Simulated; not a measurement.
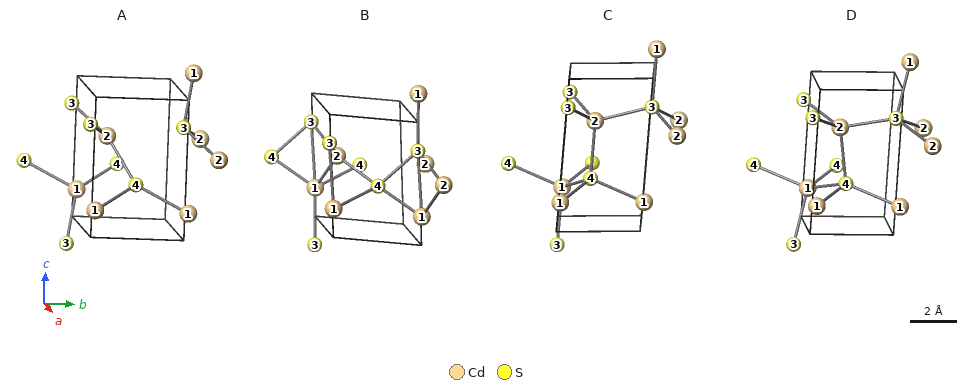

4 geometries from one relaxation of solid CdS (a generated structure, set up in P1) (coarse preliminary run), in shuffled order. Style: ball-and-stick. Shown: the cell of the calculation, slightly off an axis.

The calculation used an electronic-structure code, DFT PBE, scalar-relativistic, plane waves, PAW. Set-up: plane-wave cutoff 420 eV; k-point mesh 4 × 4 × 4; occupations gaussian; smearing width 0.1 eV; no spin polarisation; cell and atoms relaxed; force threshold 0.04 eV/Å; at most 70 steps.

Order the frames from highest to lowest energy.

Answer. B, A, D, C. They are steps 0, 4, 9, 17, at +1157 meV per atom, +367 meV per atom, +115 meV per atom relative to the last. The largest moves relative to the cell, 1.11 Å, are those of Cd2 and S4. Cd2 goes roughly along [2 2 1]. By element the largest moves are Cd 1.11 Å, S 1.10 Å. Cell: a = b 4.063 → 4.206 Å (+3.5 %), c 5.414 → 6.806 Å (+25.7 %), α 98.1° → 90.0°, β 98.1° → 90.0°, γ 94.2° → 119.9°. Volume +19.7 %. Near-neighbour distances that change, for instance: Cd1–Cd2 2.348 → 4.184 Å, S3–S4 2.348 → 4.175 Å, Cd1–S3 2.897 → 4.238 Å, Cd1–S4 3.758 → 2.570 Å. New near contacts form: Cd1–S4 (3.76 → 2.57 Å), Cd2–S3 (3.76 → 2.57 Å). Near contacts open: Cd1–Cd2 (2.35 → 4.18 Å), Cd1–S3 (2.90 → 4.24 Å). Bond angles that change, for instance: S3–Cd2–S4 160.0° → 108.9°, Cd1–S4–Cd2 160.0° → 109.2°, S3–Cd2–S4 81.1° → 109.2°. The space group (tolerance 0.01 Å) goes from P1 (No. 1) to Cmc2_1 (No. 36). After 15 accepted moves (17 points after the start) the energy has fallen by 1157 meV per atom. Largest force component: 4.9 eV/Å at the start, 0.0068 eV/Å at the end. Pressure: 21.69 GPa at the start and −0.05 GPa at the end. The SCF was repeated twice at an unchanged geometry on a basis and grid sized afresh for the cell, which shifted the energy by 31.6 meV per atom at most. Cost: 2.8 min on 1 thread of Arm Neoverse V2 (shared host), peak memory 0.38 GiB.
